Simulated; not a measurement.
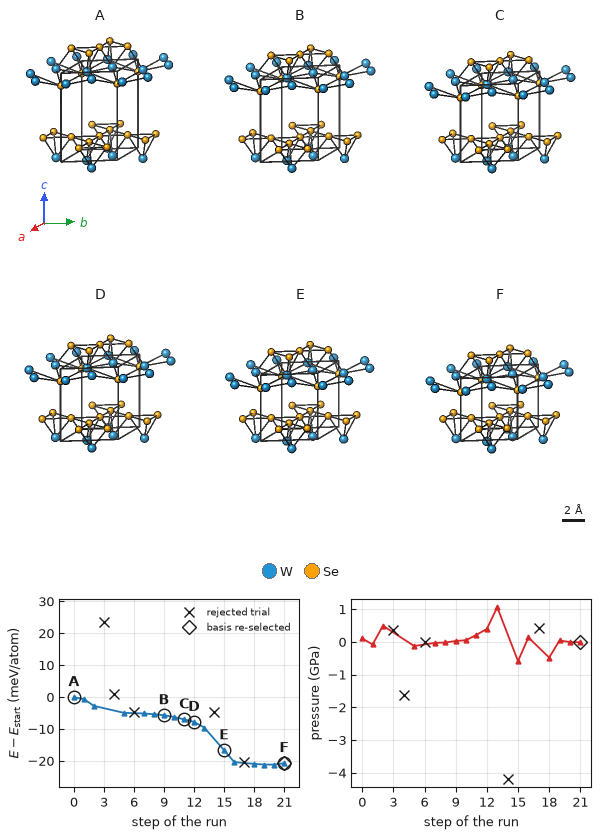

Frames of a relaxation of solid WSe2 (a generated structure, set up in P6mm), marked on the history of the run. The picture is a ball-and-stick view of the cell of the calculation, seen slightly off an axis.

The calculation used DFT PBE, scalar-relativistic, plane waves, PAW.

The input:
```yaml
crystal:
  lattice:
    - [5.1757048568, 0.0, 0.0]
    - [-2.5878524284, 4.4822918885, 0.0]
    - [0.0, 0.0, 8.2962291856]
  atoms:
    - { symbol: W, position: [0.3333333333, 0.6666666667, 0.9644554329] }
    - { symbol: W, position: [0.6666666667, 0.3333333333, 0.9644554329] }
    - { symbol: Se, position: [0.0, 0.0, 0.8588565532] }
    - { symbol: Se, position: [0.5, 0.0, 0.2142425604] }
    - { symbol: Se, position: [0.0, 0.5, 0.2142425604] }
    - { symbol: Se, position: [0.5, 0.5, 0.2142425604] }
basis:
  ecutwfc: 420
kpoints:
  mp_grid: { grid: [12, 12, 6] }
hamiltonian:
  xc: pbe
scf:
  occupations: { method: gaussian, width: 0.1 }
output:
  forces: true
  stress: true
  eigenvalues: true
  write_density: true
  write_potential: true
  elf: true
  volumetric_format: npy
relax:
  adjacent_minimum: "off"
  f_tol: 0.01
  max_steps: 80
  cell: { stress_tol: 0.05 }
```

Launched with:
```bash
dft run input.yaml --threads 1 --pin off --max-ram 2560MiB --backend cpu --events-out ev --progress --plain --runs-dir out
```

> Describe the path.

The atom that moves furthest relative to the cell is Se3 (0.45 Å along −c). Largest moves by element: Se 0.45 Å, W 0.27 Å. The volume changes by −28.8 %, with a = b 5.176 → 5.200 Å (+0.5 %), c 8.296 → 5.852 Å (−29.5 %). Some distances before and after: W1–W2 2.988 → 3.002 Å, Se4–Se5 2.588 → 2.600 Å, W1–Se3 3.114 → 3.105 Å. Bond angles that change, for instance: W1–Se3–W2 147.3° → 150.5°. The space group stays P6mm (No. 183). The energy falls by 20.7 meV per atom in 15 accepted moves (21 points after the start). The largest force component goes from 0.038 to 0.00023 eV/Å. The pressure goes from 0.11 to −0.01 GPa. The line search rejected the trial steps at points 3, 4, 6, 14, 17 of the run, counted from 0. At 1 point the geometry stayed and the basis and grid were re-selected for the new cell (energy shift of 0.4 meV per atom at most each time). Energy changes below include the shifts from bases selected anew. From step 0 to 9: W atoms move most (0.02 Å), volume −1.6 %, energy −5.7 meV per atom. From step 9 to 11: Se3 moves most (0.12 Å), volume −7.4 %, energy −1.3 meV per atom. From step 11 to 12: Se3 moves most (0.09 Å), volume −5.6 %, energy −0.8 meV per atom. From step 12 to 15: Se3 moves most (0.18 Å), volume −11.3 %, energy −8.9 meV per atom. From step 15 to 21: Se3 moves most (0.10 Å), volume −6.6 %, energy −4.0 meV per atom.

| step | E − E(0), meV/atom | largest force component, eV/Å | pressure, GPa | volume, Å³/atom | note |
| --- | --- | --- | --- | --- | --- |
| 0 | 0.00 | 0.0384 | 0.11 | 32.077 |  |
| 1 | -0.60 | 0.0919 | -0.07 | 32.145 |  |
| 2 | -2.73 | 0.0638 | 0.50 | 32.256 |  |
| 3 | 23.70 | 0.9949 | 0.37 | 33.582 | rejected |
| 4 | 1.05 | 0.4070 | -1.61 | 33.243 | rejected |
| 5 | -4.91 | 0.0647 | -0.12 | 32.656 |  |
| 6 | -4.75 | 0.1144 | 0.01 | 32.686 | rejected |
| 7 | -5.11 | 0.0008 | -0.03 | 32.600 |  |
| 8 | -5.33 | 0.0081 | -0.01 | 32.189 |  |
| 9 | -5.68 | 0.0239 | 0.03 | 31.550 |  |
| 10 | -6.21 | 0.0315 | 0.06 | 30.617 |  |
| 11 | -6.97 | 0.1073 | 0.22 | 29.207 |  |
| 12 | -7.78 | 0.1878 | 0.40 | 27.577 |  |
| 13 | -9.52 | 0.3881 | 1.06 | 25.522 |  |
| 14 | -4.66 | 0.7726 | -4.18 | 24.055 | rejected |
| 15 | -16.67 | 0.0577 | -0.58 | 24.467 |  |
| 16 | -20.34 | 0.0423 | 0.14 | 23.356 |  |
| 17 | -20.26 | 0.0736 | 0.42 | 22.317 | rejected |
| 18 | -20.91 | 0.0798 | -0.47 | 23.023 |  |
| 19 | -21.12 | 0.0141 | 0.05 | 22.837 |  |
| 20 | -21.13 | 0.0006 | 0.00 | 22.841 |  |
| 21 | -20.68 | 0.0002 | -0.01 | 22.841 | same geometry, new basis |

Timing: the PBE cell relaxation behind this (6 atoms in its input) needed 22 min of wall time on one thread of AMD EPYC 7R43 (Zen 3), with a peak memory of 0.92 GiB. The host was shared with other jobs. The program was a development build.
